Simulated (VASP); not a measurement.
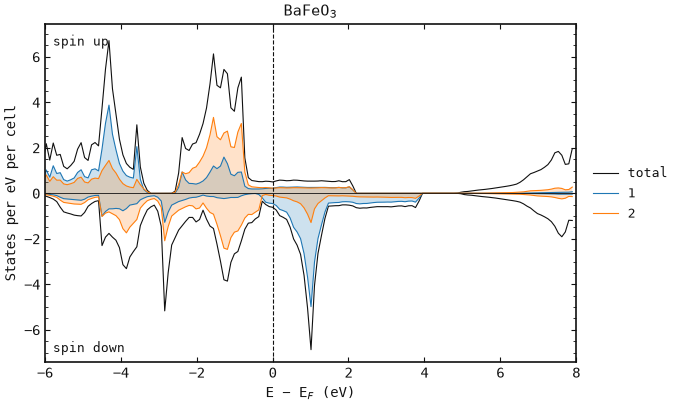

Density of states. Energies are counted from the Fermi level. The partial curves are projected inside the PAW spheres; the rest of the total lies in parts that aren't drawn and between the spheres. Spin-down states are drawn negative.

Calculation on cubic perovskite-type BaFeO$_{3}$, space group Pm-3m (No. 221), 5 atoms in the cell; cubic a = 3.972 Å.

Method: PBE, VASP PAW PBE potentials, release 64 (Ba_sv, Fe, O), collinear spin, ferromagnetic start, no spin-orbit coupling, 8×8×8 k mesh in the self-consistent step, 520 eV cutoff, Gaussian smearing of 0.1 eV (VASP 6.6.1).

### Assign each number in the legend. The candidates: Fe, O.

1 is Fe; 2 is O.

### Metal or insulator, and how many states lie at the Fermi level?

It is a metal. The density of states at the Fermi level is about 1.2 per eV and cell (mean within 0.25 eV), or 0.24 per atom.

The density of states was taken on a 12×12×12 mesh with the tetrahedron method. The run ends ferromagnetic, with 3.71 μB a cell. A cell with one magnetic atom can't hold antiferromagnetic order, which such compounds often take. Semilocal functionals often make such compounds metallic where correlation or magnetic order opens a gap, which also shifts bond lengths. The cell was built by a generator and needn't be a form met in nature.

Time and hardware: the VASP run behind this (5 atoms in its input) needed 45 s (wall time) on 4 MPI ranks of Intel Xeon 6975P-C (Granite Rapids). Command: `mpirun -np 4 vasp_std > vasp.out`. The host was shared, so the time is rough.
